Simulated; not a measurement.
System: Ba, space group Im-3m (No. 229).

Structure:
```yaml
crystal:
  lattice:
    - [-2.57561, 2.57561, 2.57561]
    - [2.57561, -2.57561, 2.57561]
    - [2.57561, 2.57561, -2.57561]
  atoms:
    - { symbol: Ba, position: [0.00000, 0.00000, 0.00000] }
```

Method: plane-wave DFT, scalar-relativistic PAW made under PBE with cores redone for the functional, no dispersion; the given relaxed cell is scaled uniformly, energy at zero smearing counts from the unscaled cell, pressure at the given Fermi-Dirac smearing is positive in compression. Level: RPBE, no spin polarisation.

```csv
setting,value
wave cutoff,420 eV
smearing width,0.1 eV
k mesh,14×14×14
```

V(given) is 68.34 Å³/atom.

Describe the result: the energy change per atom against V/V(given). The V/V(given) takes the values 0.88, 0.92, 0.96, 1.00, 1.04, 1.08, 1.12.

A third-order Birch–Murnaghan fit gives V0 = 68.33 Å³/atom, B0 = 7.9 GPa. The energy change per atom is 28.40 meV at V/V(given) 0.88 and 20.99 meV at 1.12; the lowest computed point is at V/V(given) 1.00 (0.00 meV), and no other minimum shows.

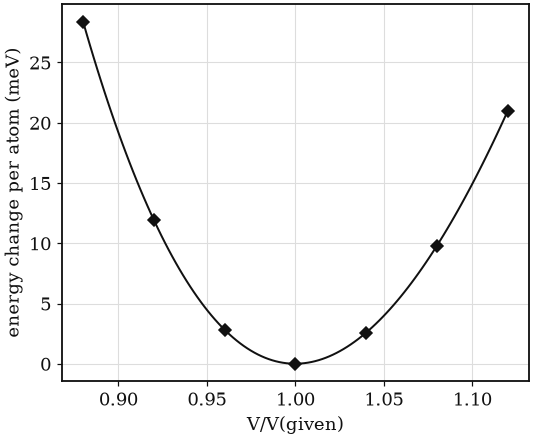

Cost: 7 timed runs behind this (RPBE equation of state) needed 4 to 6.8 s of wall time each (median 4.7 s), on one thread (processor not recorded). The program was a development build.
